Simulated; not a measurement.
**Run report: BaZrO₃, optical-spectrum calculation**

The run: optical-spectrum calculation of BaZrO₃ (Pm-3m, 5 atoms in the cell). Method and program: DFT PBE, scalar-relativistic, plane waves, PAW, no spin polarisation.

The structure was made by a generator, so it may or may not be a known phase. Figures and captions count atoms from 1; the log counts them from 0 in places.

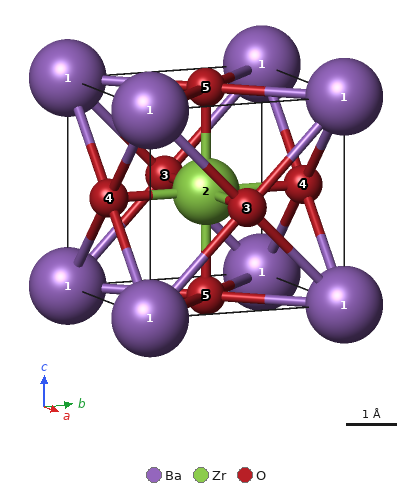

The input geometry (ball-and-stick view of the cell of the calculation, seen slightly off an axis; atoms are numbered from 1 in the order of the input). An atom can appear more than once, as a periodic image.

### Results in brief

```json
{"quantity": "outcome", "value": "converged"}
{"quantity": "space group (tolerance 0.01 Å)", "value": "Pm-3m (221)"}
{"quantity": "electrons treated", "value": "40"}
{"quantity": "free energy", "value": "−11844.6944 eV"}
{"quantity": "Fermi energy", "value": "11.092 eV"}
{"quantity": "gap on the k-point mesh", "value": "3.18 eV"}
{"quantity": "hardware", "value": "1 thread of Intel Xeon @ 2.50GHz (Skylake/Cascade Lake), 189 GiB of memory available, shared host"}
{"quantity": "wall time", "value": "93 s"}
{"quantity": "peak memory", "value": "0.87 GiB"}
```

### Input file
```yaml
crystal:
  lattice:
    - [4.2269242802, 0.0, 0.0]
    - [0.0, 4.2269242802, 0.0]
    - [0.0, 0.0, 4.2269242802]
  atoms:
    - { symbol: Ba, position: [0.0, 0.0, 0.0] }
    - { symbol: Zr, position: [0.5, 0.5, 0.5] }
    - { symbol: O, position: [0.0, 0.5, 0.5] }
    - { symbol: O, position: [0.5, 0.0, 0.5] }
    - { symbol: O, position: [0.5, 0.5, 0.0] }
basis:
  ecutwfc: 420
kpoints:
  mp_grid: { grid: [6, 6, 6] }
hamiltonian:
  xc: pbe
scf:
  occupations: { method: gaussian, width: 0.02 }
  n_extra_bands: 20
output:
  forces: false
  stress: false
  eigenvalues: true
  optics: { e_range: [0, 14], sigma: 0.1, nscf_kmesh: { grid: [9, 9, 9] } }
checkpoint:
  read: start.run
  write: ck
  compress: false
  write_wavefunctions: false
  write_every: 100000
```

Run as:
```bash
dft run input.yaml --threads 1 --pin off --max-ram 2560MiB --backend cpu --events-out ev --progress --plain --runs-dir out
```

### Output
```
Warning: checkpoint.read: basis.xc_grid differs: saved 2, current 1 (points along each axis for each point of the dense box; where the key is left out runs that use forces, runs that use the stress, dielectric runs by a finite field, finite-displacement phonons, runs of phonons.displacement_patterns under a GGA or a meta-GGA, phonons by method: dfpt, dielectric runs by the response, runs on support functions, runs on PAW files under a meta-GGA or a hybrid on one, runs at kind: all_electron or under a hybrid on a GGA, runs under a text's formulas of a gradient, and runs on PAW files that evaluate rPW86 or Becke's exchange or LYP's correlation can take a finer level, which can go by the root key accuracy; a number is taken as typed: the saved number, typed, holds this deck to the state's level, where the deck is accepted there); the SCF iterates at this deck's level from the saved density; a trajectory continued from that state goes on on another energy surface; basis.xc_grid: 2, typed and accepted, keeps it on the saved one
scf.n_extra_bands = 20 over 20 filled bands (N_el = 40.0): the run solves 40 bands
Engine: dft, x86_64-unknown-linux-gnu
Pseudopotentials: kind: paw
Pseudopotential: Ba, paw, valence charge 10, recommended cutoff 420 eV (normal), Ba.paw
Pseudopotential: Zr, paw, valence charge 12, recommended cutoff 420 eV (normal), Zr.paw
Pseudopotential: O, paw, valence charge 6, recommended cutoff 420 eV (normal), O.paw
Functional definition: PBE
  parameter kappa = 0.804
  parameter beta = 0.06672455060314922
  exchange = pbe_x(kappa = kappa, mu = beta*pi^2/3)
  correlation = pbe_c(beta = beta)
Crystal: 5 atoms, lattice volume = 75.522 Å³
Basis set: ecut = 420 eV, 1419 PW (Γ)
Bands: 40, of which v1, the nominal top of the filled ones, is band 20 counted from 1 (19 counted from 0)
Symmetry: 48 space group operations
Space group: Pm-3m (ITA 221), of the structure as read, at distance tolerance 4.2e-5 Å
k-points: 20 of 216
Non-local potential: Ba, projectors of the file, l = 0: 3, l = 1: 2, l = 2: 2, l = 3: 2
Non-local potential: Zr, projectors of the file, l = 0: 3, l = 1: 2, l = 2: 2, l = 3: 2
Non-local potential: O, projectors of the file, l = 0: 2, l = 1: 2, l = 2: 1
PAW form: soft (Blöchl's): semilocal exchange-correlation on the pseudo side does not see the compensation charge
PAW one-centre angular grid: Ba, 194 points (default); XC on 64 Gauss nodes
PAW one-centre angular grid: Zr, 590 points (default); XC on 64 Gauss nodes
PAW one-centre angular grid: O, 110 points (default); XC on 64 Gauss nodes
Initial density: read from a saved state, or passed on in memory by an earlier SCF of this step, an earlier step, the calling program or the single point that the run made first
Initial wavefunctions: pseudopotential atomic-orbital guess
Functional: x = pbe(κ = 0.804, μ = 0.2195149727645171), c = pbe(β = 0.06672455060314922)
iter 1 solved again at ethr=2.09e-6 eV; its pass at ethr=3.10e-3 eV (dr2=8.37e-4 eV) is discarded
SCF iter   1: F=—  HF=-11844.694443 eV  |F-HF|=—  |Δ(HF+E_count)|=         —  Δρ=1.01e-5  dr2=1.78e-8  ethr=2.09e-6  ⟨swp⟩=5.8  Hψ=6306  notcnv=0
eigensolver tolerance schedule: the retry pair's looser diagonalisation over-reported the residual by 46939.96 of it (diagonalisation noise at an unbounded share of the residual, at the tolerance the schedule requests for it); recorded, not acted on — ethr = c·dr2/N_el stays at c = 1.0e-1
preconditioner: auto → Resta (q_TF=auto, 2.454 Å⁻¹)  ε∞=2.8  [insulator: Δε(μ)=3.180 eV  Ē_g=19.402 eV  σ=0.020 eV  W_gap=1.00  n_scr=18 (ndim 8)  ℏωp=26.3 eV  f_vac=0.000  D(μ)=0.00/eV (n_scr^D=0)  ε∞_Penn≈2.8]
SCF iter   2: F=—  HF=-11844.694445 eV  |F-HF|=—  |Δ(HF+E_count)|=   1.85e-6  Δρ=5.57e-6  dr2=5.69e-9  ethr=4.46e-11  ⟨swp⟩=3.0  Hψ=1624  notcnv=0
SCF iter   3: F=—  HF=-11844.694445 eV  |F-HF|=—  |Δ(HF+E_count)|=   6.41e-9  Δρ=3.91e-7  dr2=7.26e-11  ethr=1.42e-11  ⟨swp⟩=2.3  Hψ=1129  notcnv=0
iter 4 did not close the SCF: its close was put off for the readings that it lacked (scf_convergence_deferred on its scf_iter line)
SCF iter   4: F=-11844.694445 eV  HF=-11844.694445 eV  |F-HF|=7.28e-12  |Δ(HF+E_count)|=  2.18e-11  Δρ=1.20e-7  dr2=6.10e-12  ethr=1.00e-12  ⟨swp⟩=1.1  Hψ=761  notcnv=0
iter 5 did not close the SCF: its close was put off for the readings that it lacked (scf_convergence_deferred on its scf_iter line)
SCF iter   5: F=-11844.694445 eV  HF=-11844.694445 eV  |F-HF|=3.64e-12  |Δ(HF+E_count)|=  1.09e-11  Δρ=1.59e-8  dr2=1.85e-13  ethr=1.00e-12  ⟨swp⟩=1.0  Hψ=760  notcnv=0
iter 6 did not close the SCF: its close was put off for the readings that it lacked (scf_convergence_deferred on its scf_iter line)
SCF iter   6: F=-11844.694445 eV  HF=-11844.694445 eV  |F-HF|=1.82e-12  |Δ(HF+E_count)|=  1.82e-12  Δρ=3.68e-9  dr2=8.27e-15  ethr=1.00e-12  ⟨swp⟩=1.0  Hψ=760  notcnv=0
iter 7 did not close the SCF: its close was put off for the readings that it lacked (scf_convergence_deferred on its scf_iter line)
SCF iter   7: F=-11844.694445 eV  HF=-11844.694445 eV  |F-HF|=3.64e-12  |Δ(HF+E_count)|=  1.82e-12  Δρ=8.68e-10  dr2=4.96e-16  ethr=1.00e-12  ⟨swp⟩=1.0  Hψ=760  notcnv=0
SCF iter   8: F=-11844.694445 eV  HF=-11844.694445 eV  |F-HF|=3.64e-12  |Δ(HF+E_count)|=    0.00e0  Δρ=1.80e-10  dr2=1.60e-17  ethr=1.00e-12  ⟨swp⟩=2.3  Hψ=1953  notcnv=0
SCF 1 converged in 8 iterations: F = -11844.694445 eV  dr2 = 1.60e-17
  greatest PAW one-centre occupation: 0.995 electrons in one spin orbital (limit 2), on the Zr atom at site 1 (counted from 0), in its partial waves of l = 0
```

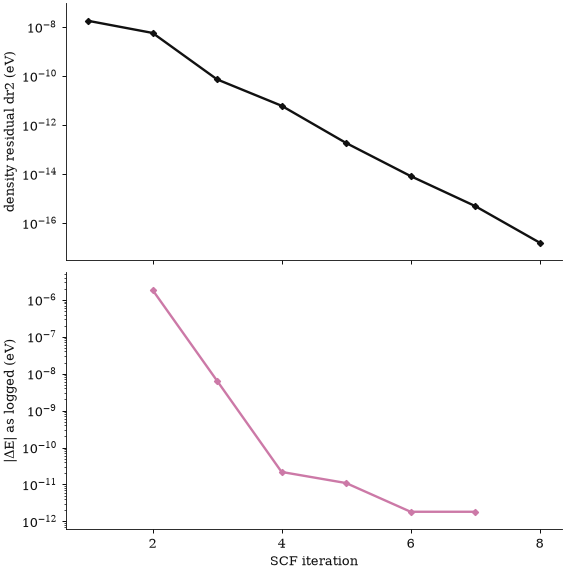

Convergence of the self-consistent field: density residual dr2 and size of the energy change against the SCF iteration. The residual falls at every step.

```
NSCF: frozen V_eff on 35 k-points
Optics k sum: 0 of 35 k-points
Optics k sum: 2 of 35 k-points
Optics k sum: 4 of 35 k-points
Optics k sum: 6 of 35 k-points
Optics k sum: 7 of 35 k-points
Optics k sum: 9 of 35 k-points
Optics k sum: 11 of 35 k-points
Optics k sum: 13 of 35 k-points
Optics k sum: 14 of 35 k-points
Optics k sum: 16 of 35 k-points
Optics k sum: 18 of 35 k-points
Optics k sum: 20 of 35 k-points
Optics k sum: 21 of 35 k-points
Optics k sum: 23 of 35 k-points
Optics k sum: 25 of 35 k-points
Optics k sum: 27 of 35 k-points
Optics k sum: 28 of 35 k-points
Optics k sum: 30 of 35 k-points
Optics k sum: 32 of 35 k-points
Optics k sum: 34 of 35 k-points
Optics k sum: 35 of 35 k-points
Optics k sum: 0 of 35 k-points
Optics k sum: 2 of 35 k-points
Optics k sum: 4 of 35 k-points
Optics k sum: 6 of 35 k-points
Optics k sum: 7 of 35 k-points
Optics k sum: 9 of 35 k-points
Optics k sum: 11 of 35 k-points
Optics k sum: 13 of 35 k-points
Optics k sum: 14 of 35 k-points
Optics k sum: 16 of 35 k-points
Optics k sum: 18 of 35 k-points
Optics k sum: 20 of 35 k-points
Optics k sum: 21 of 35 k-points
Optics k sum: 23 of 35 k-points
Optics k sum: 25 of 35 k-points
Optics k sum: 27 of 35 k-points
Optics k sum: 28 of 35 k-points
Optics k sum: 30 of 35 k-points
Optics k sum: 32 of 35 k-points
Optics k sum: 34 of 35 k-points
Optics k sum: 35 of 35 k-points
NSCF: frozen V_eff on 1 k-points
NSCF: frozen V_eff on 1 k-points
NSCF: frozen V_eff on 1 k-points
SCF converged after 8 iterations
Free energy (F): -11844.694445 eV
Harris-Foulkes:  -11844.694445 eV  (|F-HF|=3.64e-12)
Internal energy: -11844.694445 eV  (E = F + TS)
E sigma→0 (E₀):  -11844.694445 eV
Fermi energy:    11.091620 eV
--- Per-component energies (eV) ---
  E_band       = -105.279890
  E_kinetic    = 1030.822587
  E_local      = -1968.764250  (includes V_loc(G=0)·N_el)
  E_nonlocal   = 275.799531
  E_hartree    = 696.079839
  E_xc         = -555.435394
  E_vxc        = -614.601892  (∫ρ·V_xc dr)
  E_paw        = -8652.104669  (= ΣΔE_a)
  E_vpaw       = -220.702936  (= ΣTr[D̂ρ^β])
  E_aug_tail   = 0.007392  (compensation charges beyond the density's cutoff)
  E_ewald      = -2671.099481
  E_smearing   = -0.000000  (= −TS)
  E_closure    = -0.000000  (closes the sum)
  Σ components = -11844.694445   (vs F -11844.694445, Δ=0.00e0)
--- Band table (eV; the first three rows and the last of 20) ---
  k-point 0: bands = ["-37.6388", "-15.7699", "-15.7699", "-15.7699", "-15.7573", "-6.7936", "-6.5022", "-6.5022", "-0.8968", "-0.8968", "-0.8968", "8.0359", "8.0359", "8.0359", "8.5405", "8.5405", "8.5405", "9.2775", "9.2775", "9.2775", "12.6817", "12.6817", "12.6817", "14.2133", "14.2133", "15.2546", "16.7119", "16.7119", "17.9177", "17.9177", "17.9177", "19.7794", "20.0673", "20.0673", "20.0673", "20.1811", "20.1811", "20.1811", "24.6038", "25.2337"]
  k-point 1: bands = ["-37.6382", "-15.8981", "-15.7684", "-15.7684", "-15.6716", "-6.7935", "-6.4972", "-6.3366", "-0.8807", "-0.8807", "-0.8529", "7.6007", "7.9579", "7.9579", "8.3100", "8.3100", "8.3671", "8.6590", "9.1897", "9.1897", "12.7594", "13.2559", "13.2559", "14.6120", "14.6300", "15.8219", "16.7118", "17.5133", "17.6071", "18.0076", "18.0076", "19.9098", "19.9147", "20.0912", "20.1002", "20.1002", "20.1679", "20.1679", "23.9416", "25.3683"]
  k-point 2: bands = ["-37.6368", "-16.0346", "-15.7653", "-15.7653", "-15.6158", "-6.8823", "-6.4871", "-5.8876", "-0.8480", "-0.8480", "-0.7661", "6.4998", "7.7700", "7.7700", "7.9514", "7.9514", "7.9958", "8.0624", "9.0790", "9.0790", "12.9326", "14.4057", "14.4057", "15.4474", "15.5632", "16.7037", "17.0618", "17.1225", "18.0436", "18.0436", "18.7839", "19.6514", "19.8518", "20.0857", "20.1278", "20.1278", "20.1777", "20.1777", "22.7310", "25.1075"]
  k-point 19: bands = ["-37.6309", "-15.9745", "-15.9745", "-15.9745", "-15.6420", "-5.6544", "-5.6544", "-5.6544", "-1.3439", "-1.3439", "-1.3439", "5.8680", "5.8680", "6.0444", "7.0222", "7.0222", "7.0222", "9.5016", "9.5016", "9.5016", "15.4683", "15.4683", "15.4683", "16.2833", "16.2833", "16.2833", "18.5848", "18.5848", "19.5321", "19.5321", "19.5321", "19.6749", "19.9793", "20.2891", "20.2891", "20.2891", "21.2408", "21.2408", "23.8722", "23.8722"]
```

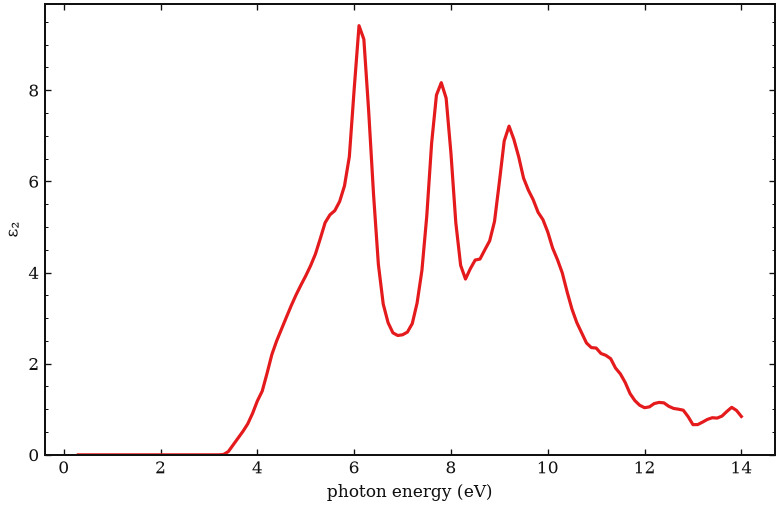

Imaginary part of the dielectric function from interband transitions of independent particles (the three axes agree). Its largest value, about 9.4, is at 6.1 eV.

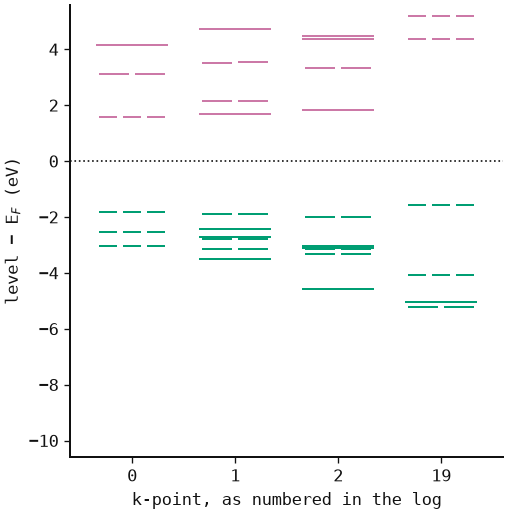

Kohn–Sham levels near the Fermi level (dotted) at the few k-points that the log prints; levels within 0.02 eV of each other stand side by side. Among these points the highest filled and lowest empty levels are 3.18 eV apart, which is the gap on the mesh.
